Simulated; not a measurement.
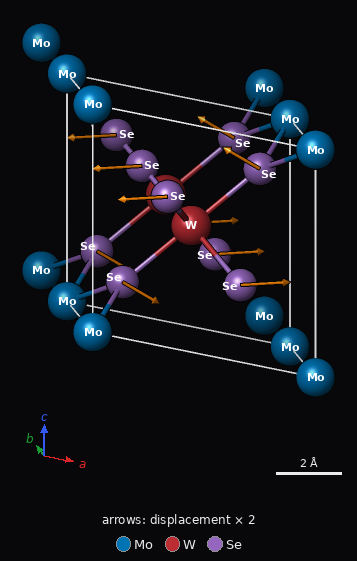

A relaxation of crystalline MoWSe₄ (built on the CuTeO4-65 type type). The starting structure is drawn; orange arrows show the displacements (the part carried along by the change of the cell is left out), 2 times their true length.

The picture is a ball-and-stick view of the cell of the calculation, repeated 1 × 2 × 1 with one cell outlined, seen slightly off an axis.

Method: DFT, PBEsol, plane waves, PAW. (plane-wave cutoff 420 eV; k-point mesh 4 × 6 × 4; occupations fermi dirac; smearing width 0.03 eV; no spin polarisation; cell and atoms relaxed; force threshold 0.01 eV/Å; at most 120 steps)

What happened in the run?

Answer. The largest moves relative to the cell, 0.81 Å, are those of Se atoms. W and Mo stay in place. Cell: a 7.234 → 5.546 Å (−23.3 %), b 4.277 → 3.228 Å (−24.5 %), c 7.234 → 6.287 Å (−13.1 %), β 103.9° → 90.1°. Volume −48.2 %. Some distances before and after: Se–Se 5.769 → 2.779 Å, Se–Se 4.869 → 2.787 Å, Mo–Se 3.847 → 2.488 Å, Se–Se 4.277 → 3.228 Å. New bonds form: Mo–Se (3.85 → 2.49 Å). Bond angles that change, for instance: Se–Mo–Se 77.1° → 100.2°, Se–Mo–Se 102.9° → 79.8°, Mo–Se–Mo 102.9° → 79.8°. The space group stays P2/m (No. 10). The energy falls by 1306 meV per atom in 16 accepted moves (18 points after the start). Largest force component: 1.6 eV/Å at the start, 0.0055 eV/Å at the end. Pressure: −14.93 GPa at the start and −0.01 GPa at the end. The line search rejected the trial step at point 14 of the run, counted from 0. At 1 point the geometry stayed and the basis and grid were re-selected for the new cell (energy shift of 0.9 meV per atom at most each time). Cost: 2.3 min on 2 threads of AMD EPYC 7R13 Processor (Zen 3), on a shared host, peak memory 0.89 GiB.
